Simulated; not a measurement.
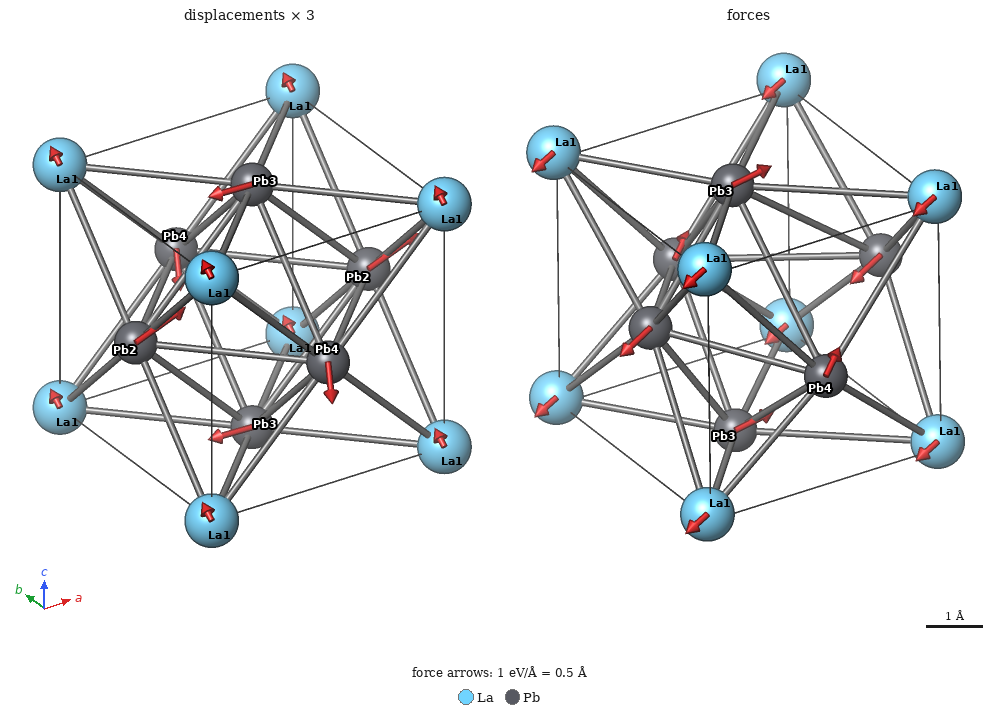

Left: solid LaPb₃ (built on the AuCu3 type), with red arrows for the displacements applied to it (without the part that the change of the cell carries along). Right: the displaced structure with the computed forces. Besides, the cell is strained by +1.6 % along [0 1 1], +0.3 % roughly along [1 1 −1], −1.4 % along [3 −2 2] (volume +0.5 %). Style: ball-and-stick. Shown: the cell of the calculation, from a free direction.

The calculation used DFT PBE, scalar-relativistic, plane waves, PAW. Settings: plane-wave cutoff 420 eV; k-point mesh 8 × 8 × 8; occupations gaussian; smearing width 0.05 eV; no spin polarisation.

How do the forces relate to the distortion?

Atoms are displaced by up to 0.40 Å (root mean square over those that move 0.29 Å) relative to the cell: La1 0.14 Å along [0 3 2], Pb2 0.40 Å roughly along [3 0 1]. No relaxation follows. It costs 171 meV per atom. Pressure: 0.0 GPa before, 3.2 GPa after. The principal stresses (compression positive) are 5.1 GPa roughly along [1 0 1], 3.1 GPa along [1 2 −1], 1.3 GPa roughly along [1 −1 −1]. The largest forces, 1.7 eV/Å, act on Pb2 and Pb3; on Pb2 it points roughly along [−3 −1 −1]. The forces mostly point back along the displacements (cosine −0.89). It is metallic before and after. Near-neighbour distances before and after: Pb–Pb 3.520 → 2.960 to 4.086 Å, La–Pb 3.520 → 3.266 to 3.804 Å. The space group (tolerance 0.01 Å) goes from Pm-3m (No. 221) to P1 (No. 1).

Of two timed runs behind this (PBE single point; inputs of 4 atoms), the shorter needed 1.9 s of wall time and the longer 20 s, on 4 threads of Intel Xeon Platinum 8488C (Sapphire Rapids). Launch command: `dft run input.yaml --threads 4 --pin off --max-ram 7168MiB --backend cpu --events-out ev --progress --plain --runs-dir out`. The hosts were shared, and the program was a development build.
